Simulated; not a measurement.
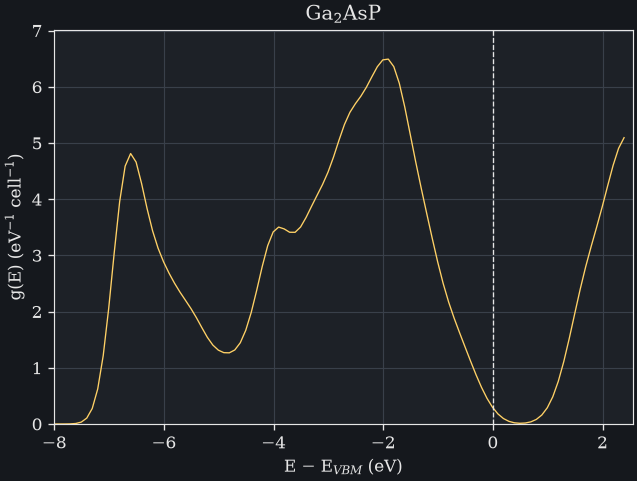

Density of states. Energies are counted from the top of the valence band. The DOS curve is built from the levels of the k mesh with Gaussians 0.55 eV wide, which also blur the band edges; ripples of that width can come from the mesh.

System: Ga2AsP (ordered alloy on wurtzite lattice), space group Cm, 8 atoms in the primitive cell, relaxed with r2SCAN; a = 7.56 Å, b = 7.56 Å, c = 6.78 Å, α = 116.71°, β = 116.71°, γ = 30.06°.

Level of theory: PBE, built-in PAW set, no spin polarisation, no spin-orbit coupling, 8×8×4 k mesh, 420 eV cutoff.

**Metal or insulator, going by the density of states?**

There is a gap; over the k points computed it is 0.98 eV (direct to within 0.02 eV).

Spin-orbit coupling is left out, which matters for As. LDA, GGA and most meta-GGA functionals understate gaps. The cell was built by a generator and needn't be a form met in nature.

The PBE band structure behind this (8 atoms in its input) took 34 s of wall time on 4 threads of Arm Neoverse V1, with a peak memory of 0.87 GiB. The host was shared with other jobs. The program was a development build.
